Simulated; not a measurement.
**Run report: PtSe, single-point calculation (part 3 of 3)**

The same run, continued: PtSe (Fm-3m, 4 atoms in the cell); DFT LDA+U, scalar-relativistic, plane waves, PAW, Ueff = 2 eV on Pt atom 1 d; Ueff = 2 eV on Pt atom 3 d, spin-polarised; cutoff 420 eV, 6×6×6 k-mesh, Gaussian smearing of 0.05 eV, collinear spins. The structure was built on a prototype by a generator; it need not be a known phase. It belongs to a series of runs on one base structure; here: random orbitals: random, high filling.

Geometry of the input (Å; fractional positions):
```
0.0000  2.7984  2.7984
5.5968  2.7984  2.7984
5.5968  5.5968  0.0000
Pt 0.5000  0.5000  -0.0000
Se 0.0000  0.0000  0.0000
Pt 0.5000  0.5000  0.5000
Se -0.0000  0.0000  0.5000
```

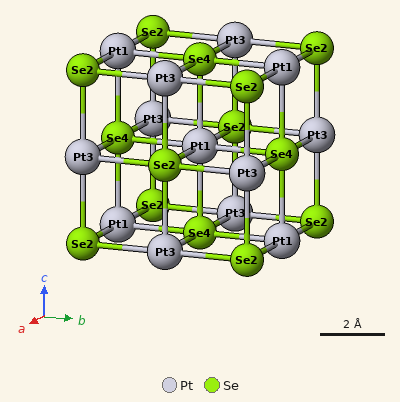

*The input geometry (ball-and-stick view of the cell 2 times as large as that of the calculation, set on its symmetry axes, seen slightly off an axis; atoms are numbered from 1 in the order of the input). An atom can appear more than once, as a periodic image.*

## What the program printed, continued
```
--- Stress (GPa, compression-positive) ---
      -20.814112      -0.000002      -0.000001
       -0.000002     -21.009430      -0.000001
       -0.000001      -0.000001     -21.009429
  P = ⅓ Tr σ = -20.9443 GPa (-209.443 kbar)
--- Band table (eV; the first three rows and the last of 224) ---
  k-point 0 ↑: bands = ["-85.5911", "-85.5911", "-39.7419", "-39.7419", "-39.7398", "-39.7398", "-39.7296", "-39.7246", "-37.0365", "-37.0363", "-37.0362", "-37.0360", "-37.0336", "-37.0336", "-37.0332", "-37.0332", "-37.0327", "-37.0326", "-2.4260", "-1.5490", "7.1269", "7.9809", "8.6321", "8.6382", "8.6382", "8.9476", "8.9480", "9.1007", "9.1007", "9.3042", "9.6164", "9.6164", "10.3153", "10.4087", "10.4087", "10.4159", "11.6015", "12.0165", "19.7809", "21.7572", "21.7888", "22.5784", "22.5832", "22.5832"]
  k-point 1 ↑: bands = ["-85.5911", "-85.5910", "-39.7426", "-39.7419", "-39.7407", "-39.7400", "-39.7292", "-39.7249", "-37.0364", "-37.0363", "-37.0359", "-37.0358", "-37.0336", "-37.0336", "-37.0332", "-37.0332", "-37.0326", "-37.0325", "-2.2820", "-1.4938", "7.1393", "7.3836", "8.0846", "8.0863", "8.2507", "8.3880", "8.7102", "8.8373", "8.9170", "9.5599", "9.7811", "9.8694", "10.2916", "10.5512", "10.6799", "11.4355", "12.9290", "13.5859", "19.4757", "20.5697", "20.8047", "21.1001", "21.9006", "22.4589"]
  k-point 2 ↑: bands = ["-85.5911", "-85.5910", "-39.7437", "-39.7426", "-39.7417", "-39.7406", "-39.7283", "-39.7258", "-37.0362", "-37.0361", "-37.0354", "-37.0353", "-37.0335", "-37.0335", "-37.0333", "-37.0333", "-37.0324", "-37.0323", "-1.9215", "-1.4268", "6.2983", "6.7495", "7.2309", "7.4145", "7.5203", "7.9042", "8.9038", "9.2162", "9.2431", "9.3972", "9.8990", "10.1542", "10.1726", "10.6895", "12.3200", "12.9488", "14.8418", "15.6564", "18.2958", "18.5158", "19.4855", "19.7266", "19.9634", "20.4513"]
  k-point 111 ↓: bands = ["-85.5911", "-85.5911", "-39.7439", "-39.7439", "-39.7412", "-39.7412", "-39.7270", "-39.7270", "-37.0361", "-37.0360", "-37.0351", "-37.0351", "-37.0334", "-37.0334", "-37.0334", "-37.0334", "-37.0323", "-37.0322", "-1.5591", "-1.5591", "6.0201", "6.0201", "7.2242", "7.2242", "7.4824", "7.4824", "9.1582", "9.1582", "9.4707", "9.4707", "10.0225", "10.0225", "10.5537", "10.5537", "13.4865", "13.4865", "16.3585", "16.3585", "17.3160", "17.3160", "19.0288", "19.0288", "19.2937", "19.2937"]
Occupation matrices written to [file]
--- Löwdin populations: 4 sites ---
  site symbol       q [e]    m [muB]
     0     Pt     17.8277    -0.0000
     1     Se     16.0732     0.0000
     2     Pt     17.8277    -0.0000
     3     Se     16.0732    -0.0000
  spilling = 0.002915 (of n_electrons = 68.000000)
--- Occupation matrices: 2 shells (run DFT+U table (all-electron-ortho-atomic); ε = 3.31e-4) ---
  Pt0 d_5D: site group Oh (m-3m); on the run's cell D4h (4/mmm)
  Pt0 d_5D up     Tr n = 4.5274  λ = 0.786 0.793 0.983 0.983 0.983  [z2 0.75 (Eg 1.00) Eg(1.00)/B2g(1.00) | x2-y2 0.75 (Eg 1.00) Eg(1.00)/A1g(1.00) | yz 1.00 (T2g 1.00) T2g(1.00)/B1g(1.00) | 2× xz 0.50 (T2g 1.00) T2g(1.00)/Eg(1.00)]
  Pt0 d_5D dn     Tr n = 4.5274  λ = 0.786 0.793 0.983 0.983 0.983  [z2 0.75 (Eg 1.00) Eg(1.00)/B2g(1.00) | x2-y2 0.75 (Eg 1.00) Eg(1.00)/A1g(1.00) | yz 1.00 (T2g 1.00) T2g(1.00)/B1g(1.00) | 2× xz 0.50 (T2g 1.00) T2g(1.00)/Eg(1.00)]
  specified occupation → Pt0 d_5D up: matrix, ‖Δ‖_F = 0.2563, Tr Δ = +0.3226, displaced = 0.1998, d_λ = 0.2563; orbital distance = 0.0000
  specified occupation → Pt0 d_5D dn: matrix, ‖Δ‖_F = 1.2145, Tr Δ = -1.5774, displaced = 0.9307, d_λ = 1.0884; orbital distance = 1.2667
  Pt2 d_5D: site group Oh (m-3m); on the run's cell D4h (4/mmm)
  Pt2 d_5D up     Tr n = 4.5274  λ = 0.786 0.793 0.983 0.983 0.983  [z2 0.75 (Eg 1.00) Eg(1.00)/B2g(1.00) | x2-y2 0.75 (Eg 1.00) Eg(1.00)/A1g(1.00) | yz 1.00 (T2g 1.00) T2g(1.00)/B1g(1.00) | 2× xz 0.50 (T2g 1.00) T2g(1.00)/Eg(1.00)]
  Pt2 d_5D dn     Tr n = 4.5274  λ = 0.786 0.793 0.983 0.983 0.983  [z2 0.75 (Eg 1.00) Eg(1.00)/B2g(1.00) | x2-y2 0.75 (Eg 1.00) Eg(1.00)/A1g(1.00) | yz 1.00 (T2g 1.00) T2g(1.00)/B1g(1.00) | 2× xz 0.50 (T2g 1.00) T2g(1.00)/Eg(1.00)]
  specified occupation → Pt2 d_5D up: matrix, ‖Δ‖_F = 1.2376, Tr Δ = -1.5774, displaced = 0.9595, d_λ = 1.0884; orbital distance = 1.3766
  specified occupation → Pt2 d_5D dn: matrix, ‖Δ‖_F = 0.2563, Tr Δ = +0.3226, displaced = 0.1998, d_λ = 0.2563; orbital distance = 0.0000
  Tr n, λ and their labels are of the run-group-symmetrised matrices; stabiliser: 64 of 64 elements of G0×{1,Θ} (closed), max defect 3.3e-6 at τ = 7.0e-5
```

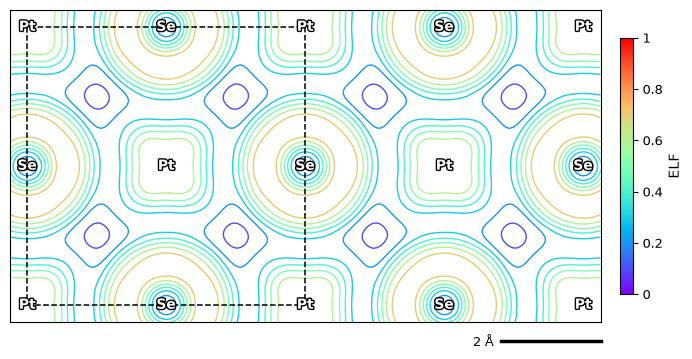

*ELF on the (100) plane of the conventional cell.*

Pt–Se (2.80 Å): the ELF peaks at about 0.80 in the valence shell of Se, 0.8 Å from its nucleus, and drops to about 0.25 between the two atoms. The strong features right at Pt lie inside the PAW spheres (semicore, d or f shells) and say nothing about bonding. In a PAW calculation such maps are meaningful between the atoms, not at the nuclei.

## Summary

```json
{"quantity": "outcome", "value": "converged"}
{"quantity": "space group (tolerance 0.01 Å)", "value": "Fm-3m (225)"}
{"quantity": "electrons treated", "value": "68"}
{"quantity": "free energy", "value": "−35253.4722 eV"}
{"quantity": "Fermi energy", "value": "11.400 eV"}
{"quantity": "gap on the k-point mesh", "value": "none (metallic)"}
{"quantity": "net moment of the cell", "value": "0.00 μB"}
{"quantity": "integrated absolute moment", "value": "0.00 μB"}
{"quantity": "pressure", "value": "−20.94 GPa"}
{"quantity": "largest force (length of the vector)", "value": "under 0.001 eV/Å"}
{"quantity": "wall time", "value": "77 s (CPU time 2.5 min)"}
{"quantity": "peak memory", "value": "1 GiB"}
```

## Remarks

Warnings of the run: starting moments were lost or changed; the typed occupations were not kept; the occupation matrices lower the symmetry. Spin–orbit coupling is left out, which matters for Pt. The cell is under a tension of 21 GPa at this level, so it is not at its volume of zero pressure.

Hardware: 2 threads of Arm Neoverse V2. The host was shared with other jobs. The program was a development build.
